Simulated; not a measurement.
```yaml
crystal:
  lattice:
    - [-2.92602, 2.92602, 0.00000]
    - [2.92602, 0.00000, 2.92602]
    - [11.70410, 11.70410, -11.70410]
  atoms:
    - { symbol: Nb, position: [0.33333, 0.66667, 0.66667] }
    - { symbol: Nb, position: [0.66667, 0.33333, 0.33333] }
    - { symbol: Nb, position: [0.00000, 0.00000, 0.00000] }
    - { symbol: As, position: [0.66667, 0.33333, 0.70833] }
    - { symbol: As, position: [0.00000, 0.00000, 0.37500] }
    - { symbol: As, position: [0.33333, 0.66667, 0.04167] }
    - { symbol: Nb, position: [0.66667, 0.33333, 0.83333] }
    - { symbol: Nb, position: [0.00000, 0.00000, 0.50000] }
    - { symbol: Nb, position: [0.33333, 0.66667, 0.16667] }
    - { symbol: As, position: [0.00000, 0.00000, 0.87500] }
    - { symbol: As, position: [0.33333, 0.66667, 0.54167] }
    - { symbol: As, position: [0.66667, 0.33333, 0.20833] }
```

Space group F-43m (the run itself found R3m); started from the zinc blende prototype, which need not be the ambient phase; spin-polarised.

All numbers below come from an electronic-structure code, DFT r2SCAN, scalar-relativistic, plane waves, PAW.

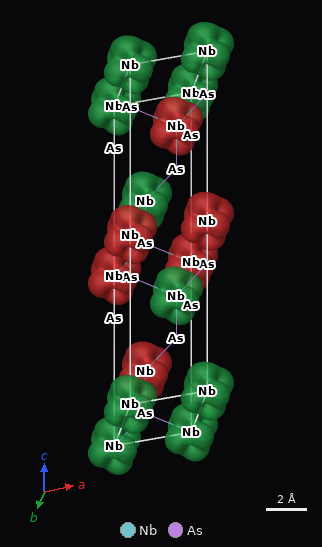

NbAs. Isosurfaces of the spin density (up minus down) at +0.03 (green) and −0.03 e/Å³ (red), seen at an oblique angle. Sticks mark near contacts.

Core electrons are frozen (PAW), and the valence fields are smoothed inside the atomic spheres.

Question: Which atoms carry the moments, and with what signs?

Answer: The largest spin moments sit on Nb: +0.7 μB (×3) and −0.7 μB (×3) in one cell of 12 atoms: antiferromagnetic in this solution, which needn't be the ground state, with some nearest magnetic neighbours parallel and some opposed. The cell of the calculation (4 atoms) carries 0.0 μB of net spin moment.

Run time: a run of the r2SCAN single point behind this (4 atoms in its input) took 2.7 min of wall time on one thread of Intel Xeon Platinum 8375C (Ice Lake), with a peak memory of 0.96 GiB. The command was `dft run input.yaml --threads 1 --pin off --max-ram 2560MiB --backend cpu --events-out ev --progress --plain --runs-dir out`. The host was shared with other jobs. The program was a development build.
